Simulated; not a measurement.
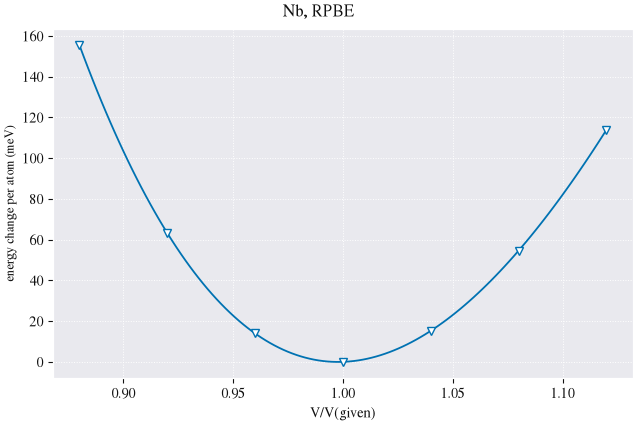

Plotted: energy change per atom against V/V(given) for Nb, space group P6_3/mmc (No. 194).

Cell as given: a = 2.887 Å, b = 2.887 Å, c = 5.271 Å, α = 90.00°, β = 90.00°, γ = 120.00°; 2 atoms.

Method: plane-wave DFT, scalar-relativistic PAW made under PBE with cores redone for the functional, no dispersion; the given relaxed cell is scaled uniformly, energy at zero smearing counts from the unscaled cell, pressure at the given Fermi-Dirac smearing is positive in compression. Level: RPBE, no spin polarisation.

| setting | value |
| --- | --- |
| wave cutoff | 420 eV |
| smearing width | 0.1 eV |
| k mesh | 14×14×7 |

V(given) is 19.03 Å³/atom.

Question: Give the fitted equation-of-state parameters.

Answer: A third-order Birch–Murnaghan fit gives V0 = 18.98 Å³/atom, B0 = 154 GPa and B′ = 3.8.

Run times: 7 timed runs behind this (RPBE equation of state; inputs of 2 atoms) needed 0.74 to 1.1 s of wall time each (median 0.97 s), on 2 threads of AMD EPYC 9R45 (Zen 5). The hosts were shared, and the program was a development build.
